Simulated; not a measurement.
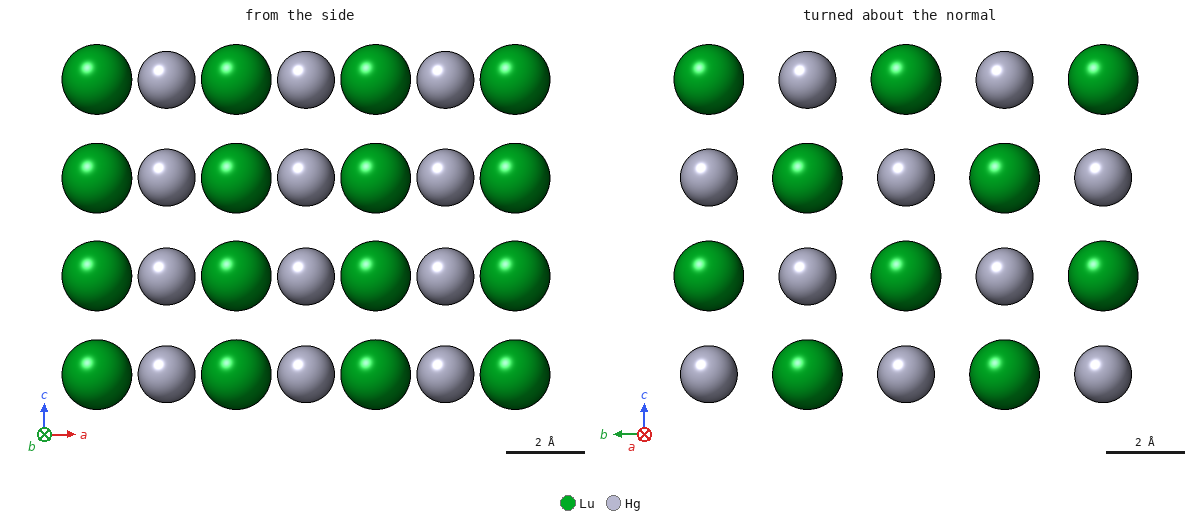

A spheres-only picture of a periodic slab, seen from the side and turned about the normal. The surface normal points up in side views; the vacuum is left out. 3×2 cells are drawn in the plane, with atoms at the edges repeated.

The cell holds 4 Lu, 4 Hg. The slab was cut from bulk LuHg (Pm-3m).

Q: Which species face the vacuum on either side?

A: The top face ends in Hg and Lu, the bottom face in Hg and Lu. The two faces are alike.

Q: What is its extent along the surface normal?

A: About 8 Å from the lowest to the highest atom.

Q: Count the planes and say what each contains, starting at the top.

A: Four planes: LuHg / LuHg / LuHg / LuHg.

Q: Which crystal face is exposed?

A: (1 1 0).

Run with an electronic-structure code, DFT PBEsol, scalar-relativistic, plane waves, PAW and these settings: E_cut = 420 eV, 10×7×1 k-points, Gaussian smearing of 0.1 eV, no spin polarisation.

Q: State the work functions.

A: 3.86 eV on both faces.

The initial geometry was a structure type filled with these elements by a generator (whether the compound takes this form wasn't checked); a slab was cut from it. The atoms were relaxed in a fixed cell with DFT PBEsol, scalar-relativistic, plane waves, PAW.

Time and hardware: the PBEsol relaxation behind this (8 atoms in its input) needed 2 min of wall time on 4 threads of Arm Neoverse V1, with a peak memory of 1.7 GiB. Launch command: `dft run input.yaml --threads 4 --pin off --max-ram 10240MiB --backend cpu --events-out ev --progress --plain --runs-dir out`. The host was shared, and the program was a development build.
